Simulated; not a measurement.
**PbO: a failed or faulty run and its cure**

System: PbO (Fm-3m, 2 atoms in the cell).
Method of run 1: DFT, PBEsol, plane waves, PAW.

The structure was built on a prototype by a generator. The geometry comes from this level: r2SCAN. Text and figures count atoms from 1; the logs count them from 0 in places.

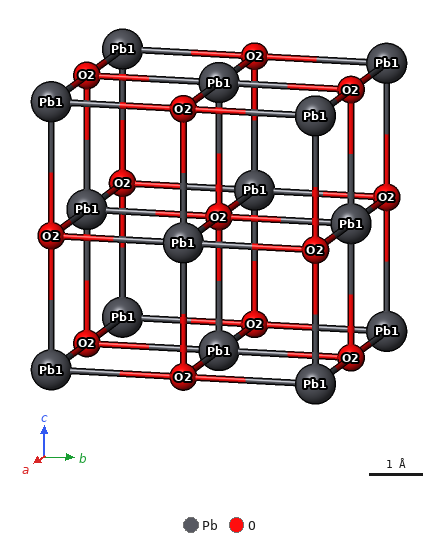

The input geometry (ball-and-stick view of the cell 4 times as large as that of the calculation, set on its symmetry axes, seen slightly off an axis; atoms are numbered from 1 in the order of the input). Near neighbours in the crystal (not all of them lie inside the picture): Pb has 6 O at 2.61 Å; O has 6 Pb at 2.61 Å.

Input, run 1:
```yaml
crystal:
  lattice:
    - [0.0, 2.6065174968, 2.6065174968]
    - [2.6065174968, 0.0, 2.6065174968]
    - [2.6065174968, 2.6065174968, 0.0]
  atoms:
    - { symbol: Pb, position: [0.0, 0.0, 0.0] }
    - { symbol: O, position: [0.5, 0.5, 0.5] }
kpoints:
  mp_grid: { grid: [6, 6, 6] }
hamiltonian:
  xc: pbesol
scf:
  occupations: { method: fixed }
  n_extra_bands: 4
  max_iter: 99
output:
  forces: true
  stress: true
  eigenvalues: true
basis:
  ecutwfc: 0
```

Launched with:
```bash
dft run input.yaml --threads 4 --pin off --max-ram 3686MiB --backend cpu --events-out ev --progress --plain --runs-dir out
```

Hardware: 4 threads of Intel Xeon (Sapphire Rapids), 192 GiB of memory available, shared host.

Output (run 1):
```
Error: invalid value for `basis.ecutwfc`: must be finite and > 0; got 0 eV
```

**Diagnose this run and give a change of the input that cures it.**

Some settings of this run were drawn to be unusual or wrong. The program refused the input: “invalid value for `basis.ecutwfc`: must be finite and > 0; got 0 eV”

A run of the same system that converges differs from this input as follows (lines with − go, lines with + come):
```diff
-  max_iter: 99
-basis:
-  ecutwfc: 0
```

Output, shortened to warnings, some set-up lines, iterations and results (run 2):
```
Basis set: ecut = 420 eV, 701 PW (Γ), exchange–correlation on 50×50×50 points (8 copies of the dense FFT grid, shifted against one another)
Symmetry: 48 space group operations
k-points: 16 of 216
Initial density: superposition of atomic densities (neutral atoms: chi_scale 0, normalization atom), corrected by the library's trained network
[...]
SCF iter   1: F=—  HF=-12315.123036 eV  |F-HF|=—  |Δ(HF+E_count)|=         —  Δρ=1.78e-2  dr2=1.10e-1  ethr=1.77e-3  ⟨swp⟩=4.2  Hψ=1044  notcnv=0  defer=12
SCF iter   2: F=—  HF=-12315.133360 eV  |F-HF|=—  |Δ(HF+E_count)|=   1.03e-2  Δρ=2.14e-2  dr2=1.57e-1  ethr=5.48e-4  ⟨swp⟩=2.2  Hψ=523  notcnv=0  defer=23
SCF iter   3: F=—  HF=-12315.101169 eV  |F-HF|=—  |Δ(HF+E_count)|=   3.22e-2  Δρ=3.51e-3  dr2=4.20e-3  ethr=5.48e-4  ⟨swp⟩=2.1  Hψ=315  notcnv=0  defer=18
SCF iter   4: F=—  HF=-12315.100275 eV  |F-HF|=—  |Δ(HF+E_count)|=   8.93e-4  Δρ=3.16e-4  dr2=3.26e-5  ethr=2.10e-5  ⟨swp⟩=2.8  Hψ=432  notcnv=0  defer=24
SCF iter   5: F=—  HF=-12315.100272 eV  |F-HF|=—  |Δ(HF+E_count)|=   3.71e-6  Δρ=4.53e-5  dr2=5.91e-7  ethr=1.63e-7  ⟨swp⟩=2.9  Hψ=384  notcnv=0  defer=12
SCF iter   6: F=-12315.100272 eV  HF=-12315.100272 eV  |F-HF|=1.55e-9  |Δ(HF+E_count)|=   2.67e-7  Δρ=4.94e-6  dr2=6.02e-9  ethr=5.00e-10  ⟨swp⟩=7.4  Hψ=1283  notcnv=0
SCF 1 converged in 6 iterations: F = -12315.100272 eV  dr2 = 6.02e-9
SCF converged after 6 iterations
Free energy (F): -12315.100272 eV
Harris-Foulkes:  -12315.100272 eV  (|F-HF|=1.55e-9)
Internal energy: -12315.100272 eV  (E = F + TS)
E sigma→0 (E₀):  -12315.100272 eV
Fermi energy:    10.065098 eV
--- Per-component energies (eV) ---
  E_band       = -21.594359
  E_kinetic    = 459.667811
  E_local      = -1223.473754  (includes V_loc(G=0)·N_el)
  E_nonlocal   = 400.584489
  E_hartree    = 466.952388
  E_xc         = -292.416002
  E_vxc        = -226.711283  (∫ρ·V_xc dr)
  E_paw        = -10404.586466  (= ΣΔE_a)
  E_vpaw       = -365.568797  (= ΣTr[D̂ρ^β])
  E_aug_tail   = 0.002353  (compensation charges beyond the density's cutoff)
  E_ewald      = -1721.928496
  E_core_change = 0.097405  (= ΣΔE_core)
  E_smearing   = -0.000000  (= −TS)
  E_closure    = 0.000000  (closes the sum)
  Σ components = -12315.100272   (vs F -12315.100272, Δ=0.00e0)
--- Forces (eV/Å), atoms counted from 1 ---
  atom   1  Pb    -0.00000000     0.00000000    -0.00000000
  atom   2  O      0.00000000    -0.00000000     0.00000000
  max |Σ_I F_I| component: 3.18e-29 eV/Å
--- Stress (GPa, compression-positive) ---
       -2.047358       0.000000       0.000000
        0.000000      -2.047358       0.000000
       -0.000000       0.000000      -2.047358
  P = ⅓ Tr σ = -2.0474 GPa (-20.474 kbar)
```

The two runs side by side:

```tsv
quantity	run 1	run 2
outcome	refused	converged
free energy per atom (eV)	–	−6157.5501
gap on the mesh (eV)	–	0.65
pressure (GPa)	–	−2.05
volume per atom (Å³)	–	17.71
largest force (eV/Å)	–	0.000
SCF iterations	–	6
irreducible k-points	–	16
plane waves at Γ	–	701
```

Notes on run 2: Spin–orbit coupling is left out, which matters for Pb.
